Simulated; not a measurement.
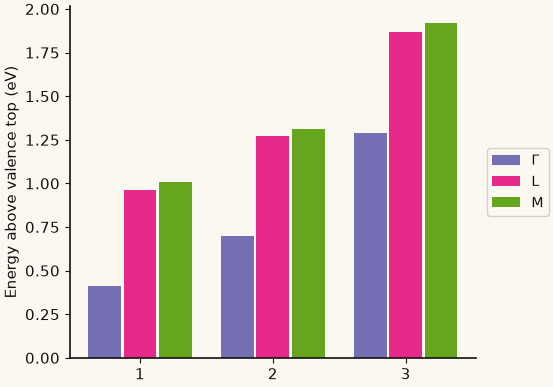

Lowest conduction level at each named k point, counted from the valence-band top at Γ, by several methods on one cell of wurtzite GaSb, space group P6_3mc (No. 186), 4 atoms in the cell, relaxed with r2SCAN; a = 4.324 Å, c = 7.120 Å (hexagonal axes). All runs are without spin-orbit coupling and carry no moments.

**Which column is which method? They are HSE06, PBE0 and r2SCAN.**

1 is r2SCAN; 2 is HSE06; 3 is PBE0.

| method | program | Γ (eV) | L (eV) | M (eV) |
| --- | --- | --- | --- | --- |
| r2SCAN | unnamed code | 0.41 | 0.96 | 1.01 |
| HSE06 | unnamed code | 0.70 | 1.27 | 1.31 |
| PBE0 | unnamed code | 1.29 | 1.87 | 1.92 |

**Does HSE06 shift these levels rigidly from r2SCAN?**

The shifts are +0.29 eV at Γ, +0.31 eV at L and +0.30 eV at M, and at points that aren't plotted +0.33 eV (A), +0.29 eV (K) and +0.31 eV (H): over the named points that both runs hold, a spread of 0.04 eV on a mean of 0.31 eV, so one shift describes them well.

Settings. r2SCAN: built-in PAW set, 12×12×4 k mesh, 500 eV cutoff, Fermi-Dirac smearing of 0.02 eV. HSE06: built-in PAW set, 6×6×4 k mesh, 420 eV cutoff, Fermi-Dirac smearing of 0.02 eV. PBE0: built-in PAW set, 6×6×4 k mesh, 420 eV cutoff, fixed occupations.

These are three of the 5 methods that were run on this cell. Spin-orbit coupling is left out, which matters for Sb. The PAW data sets were made with another functional. The usual form of GaSb is zincblende. LDA, GGA and most meta-GGA functionals understate gaps.

Wall times with 4 atoms in the input: r2SCAN single point, 33 s on 4 threads of Intel Xeon at 2.5 GHz (Skylake/Cascade Lake); HSE06 single point, 53 s on one NVIDIA H100 GPU, with 2 threads of AMD EPYC 7R13 (Zen 3); PBE0 single point, 6.9 min on 2 threads of Arm Neoverse N1. This isn't a like-for-like benchmark. The hosts were shared, and the program was a development build.
